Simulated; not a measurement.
## Single-point calculation of Ge

System: Ge (P-3m1, 2 atoms in the cell).
Method: DFT PBE, scalar-relativistic, plane waves, PAW, no spin polarisation.

The structure was made by a generator, so it may or may not be a known phase. Figures and captions count atoms from 1; the log counts them from 0 in places.

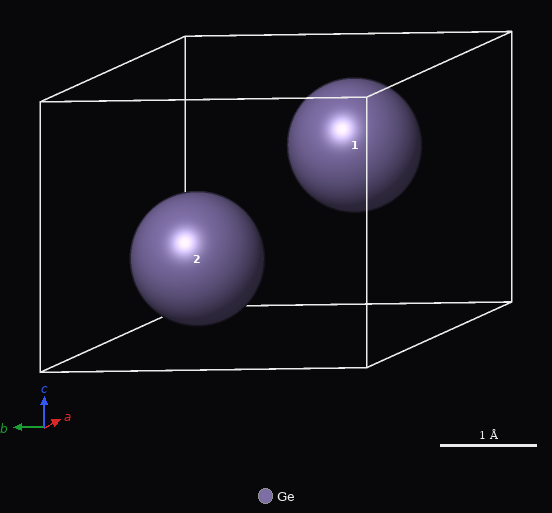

**Figure 1.** The structure (spheres-only view of the cell of the calculation, seen at an oblique angle; atoms are numbered from 1 in the order of the input). An atom can appear more than once, as a periodic image.

Summary

- outcome: converged
- space group (tolerance 0.01 Å): P-3m1 (164)
- electrons treated: 28
- free energy: −8587.2761 eV
- Fermi energy: 15.097 eV
- gap on the k-point mesh: none (metallic)
- pressure: 62.83 GPa
- largest force (length of the vector): 3.028 eV/Å
- hardware: 1 thread of Intel Xeon @ 2.70GHz, 189 GiB of memory available, shared host
- wall time: 1.6 s
- peak memory: 0.3 GiB

The cell is under a pressure of 63 GPa at this level, so it is not at its volume of zero pressure.

Input
```yaml
crystal:
  lattice:
    - [3.42347277, 0.0, 0.0]
    - [-1.71173639, 2.96481439, 0.0]
    - [0.0, 0.0, 2.90299269]
  atoms:
    - { symbol: Ge, position: [0.66666667, 0.33333333, 0.66651471] }
    - { symbol: Ge, position: [0.33333333, 0.66666667, 0.33348529] }
basis:
  ecutwfc: 420
kpoints:
  mp_grid: { grid: [6, 6, 6] }
hamiltonian:
  xc: pbe
scf:
  occupations: { method: gaussian, width: 0.1 }
  lower_state_search: "off"
output:
  forces: true
  stress: true
  eigenvalues: true
```

Launch command:
```bash
dft run input.yaml --threads 1 --pin off --max-ram 2560MiB --backend cpu --events-out ev --progress --plain --runs-dir out
```

Log
```
Engine: dft, x86_64-unknown-linux-gnu
Pseudopotentials: kind: paw
Pseudopotential: Ge, paw, valence charge 14, recommended cutoff 420 eV (normal), Ge.paw
Functional definition: PBE
  parameter kappa = 0.804
  parameter beta = 0.06672455060314922
  exchange = pbe_x(kappa = kappa, mu = beta*pi^2/3)
  correlation = pbe_c(beta = beta)
Crystal: 2 atoms, lattice volume = 29.465 Å³
Basis set: ecut = 420 eV, 573 PW (Γ), exchange–correlation on 48×48×40 points (8 copies of the dense FFT grid, shifted against one another)
Bands: 18, of which v1, the nominal top of the filled ones, is band 14 counted from 1 (13 counted from 0)
Symmetry: 12 space group operations
Space group: P-3m1 (ITA 164), of the structure as read, at distance tolerance 3.1e-5 Å
k-points: 34 of 216
Non-local potential: Ge, projectors of the file, l = 0: 2, l = 1: 2, l = 2: 3, l = 3: 1
PAW form: soft (Blöchl's): semilocal exchange-correlation on the pseudo side does not see the compensation charge
PAW one-centre angular grid: Ge, 590 points (default); XC on 64 Gauss nodes
Initial density: superposition of atomic densities (neutral atoms: chi_scale 0, normalization atom), corrected by the library's trained network
Initial wavefunctions: pseudopotential atomic-orbital guess
Functional: x = pbe(κ = 0.804, μ = 0.2195149727645171), c = pbe(β = 0.06672455060314922)
SCF iter   1: F=—  HF=-8587.276883 eV  |F-HF|=—  |Δ(HF+E_count)|=         —  Δρ=3.81e-3  dr2=2.79e-3  ethr=1.77e-3  ⟨swp⟩=5.1  Hψ=2740  notcnv=0
preconditioner: auto → none  [metal: Δε(μ)=0.069 eV  Ē_g=24.978 eV  σ=0.100 eV  W_gap=0.33  n_scr=8 (ndim 8)  ℏωp=36.2 eV  f_vac=0.000  D(μ)=1.47/eV (n_scr^D=8)  sad-step TF]
SCF iter   2: F=—  HF=-8587.276134 eV  |F-HF|=—  |Δ(HF+E_count)|=   7.49e-4  Δρ=2.35e-3  dr2=1.32e-3  ethr=9.97e-6  ⟨swp⟩=1.2  Hψ=899  notcnv=0
SCF iter   3: F=—  HF=-8587.276451 eV  |F-HF|=—  |Δ(HF+E_count)|=   3.17e-4  Δρ=1.24e-3  dr2=2.36e-4  ethr=4.70e-6  ⟨swp⟩=2.0  Hψ=1074  notcnv=0
SCF iter   4: F=—  HF=-8587.276179 eV  |F-HF|=—  |Δ(HF+E_count)|=   2.72e-4  Δρ=3.37e-4  dr2=2.10e-5  ethr=8.41e-7  ⟨swp⟩=2.0  Hψ=1073  notcnv=0
SCF iter   5: F=—  HF=-8587.276132 eV  |F-HF|=—  |Δ(HF+E_count)|=   4.69e-5  Δρ=9.68e-5  dr2=1.37e-6  ethr=7.50e-8  ⟨swp⟩=2.0  Hψ=1075  notcnv=0
SCF iter   6: F=—  HF=-8587.276131 eV  |F-HF|=—  |Δ(HF+E_count)|=   6.72e-7  Δρ=3.87e-5  dr2=1.94e-7  ethr=4.89e-9  ⟨swp⟩=2.0  Hψ=1056  notcnv=0
SCF iter   7: F=-8587.276131 eV  HF=-8587.276131 eV  |F-HF|=4.94e-8  |Δ(HF+E_count)|=   9.99e-8  Δρ=1.51e-5  dr2=3.19e-8  ethr=3.57e-10  ⟨swp⟩=4.9  Hψ=2165  notcnv=0
SCF 1 converged in 7 iterations: F = -8587.276131 eV  dr2 = 3.19e-8
  greatest PAW one-centre occupation: 0.998 electrons in one spin orbital (limit 2), on the Ge atom at site 1 (counted from 0), in its partial waves of l = 2
```

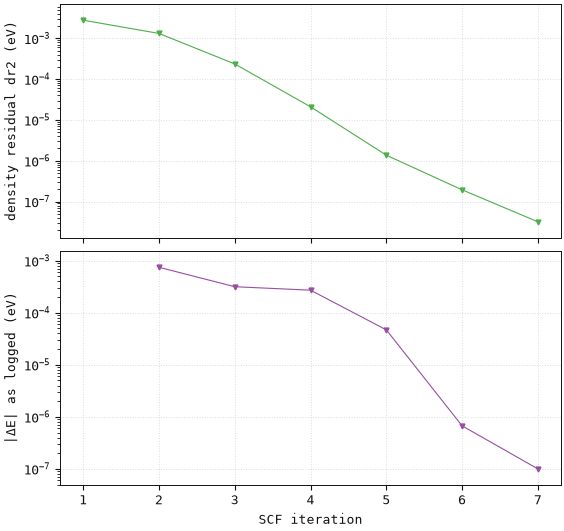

**Figure 2.** Convergence of the self-consistent field: density residual dr2 and size of the energy change against the SCF iteration. The residual falls at every step.

```
SCF converged after 7 iterations
Free energy (F): -8587.276131 eV
Harris-Foulkes:  -8587.276131 eV  (|F-HF|=4.94e-8)
Internal energy: -8587.268786 eV  (E = F + TS)
E sigma→0 (E₀):  -8587.272458 eV
Entropy (-TS):   -0.007345 eV (-3.673 meV/atom)
Fermi energy:    15.097250 eV
--- Per-component energies (eV) ---
  E_band       = -127.388235
  E_kinetic    = 235.159396
  E_local      = -4111.199479  (includes V_loc(G=0)·N_el)
  E_nonlocal   = 838.998230
  E_hartree    = 1834.730454
  E_xc         = -157.386728
  E_vxc        = -137.464276  (∫ρ·V_xc dr)
  E_paw        = -4037.951845  (= ΣΔE_a)
  E_vpaw       = -622.355964  (= ΣTr[D̂ρ^β])
  E_aug_tail   = 0.000575  (compensation charges beyond the density's cutoff)
  E_ewald      = -3189.619389
  E_smearing   = -0.007345  (= −TS)
  E_closure    = 0.000000  (closes the sum)
  Σ components = -8587.276131   (vs F -8587.276131, Δ=0.00e0)
--- Forces (eV/Å), atoms counted from 1 ---
  atom   1  Ge     0.00000000    -0.00000000     3.02813333
  atom   2  Ge    -0.00000000     0.00000000    -3.02813333
  max |Σ_I F_I| component: 5.55e-17 eV/Å
--- Stress (GPa, compression-positive) ---
       65.897876      -0.000000       0.000000
       -0.000000      65.897876       0.000000
        0.000000       0.000000      56.699278
  P = ⅓ Tr σ = 62.8317 GPa (628.317 kbar)
--- Band table (eV; the first three rows and the last of 34) ---
  k-point 0: bands = ["-10.1717", "-10.1717", "-10.0334", "-9.9419", "-9.9419", "-9.7664", "-9.6122", "-9.6122", "-9.4735", "-9.4735", "-0.8751", "14.1399", "14.1399", "16.4536", "16.7714", "18.7087", "18.7087", "19.0075"]
  k-point 1: bands = ["-10.1881", "-10.1881", "-9.9908", "-9.9752", "-9.9752", "-9.7492", "-9.5876", "-9.5876", "-9.4670", "-9.4670", "-0.3941", "12.1837", "14.6065", "14.6065", "17.2686", "19.0902", "19.0902", "22.9175"]
  k-point 2: bands = ["-10.2166", "-10.2166", "-10.0377", "-10.0377", "-9.8972", "-9.7241", "-9.5404", "-9.5404", "-9.4601", "-9.4601", "1.0015", "7.8419", "15.8536", "15.8536", "18.5033", "19.9780", "19.9780", "23.0536"]
  k-point 33: bands = ["-10.1731", "-10.0027", "-10.0027", "-9.8383", "-9.8097", "-9.7855", "-9.7855", "-9.6278", "-9.6278", "-9.4516", "7.2480", "7.2480", "10.1273", "10.1273", "11.0549", "14.7960", "25.9047", "25.9047"]
```

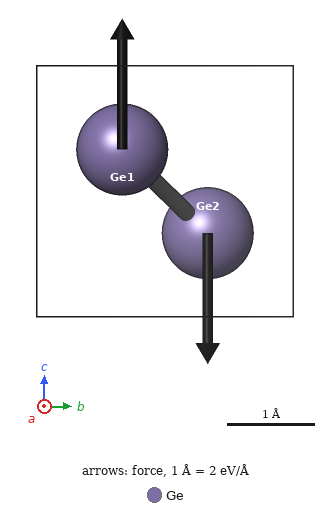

**Figure 3.** Forces on the atoms as black arrows (ball-and-stick view of the cell of the calculation, along the a axis; atoms are numbered from 1 in the order of the input). The largest act on Ge1, Ge2 (3.03 eV/Å). The geometry is not a stationary point of this energy.
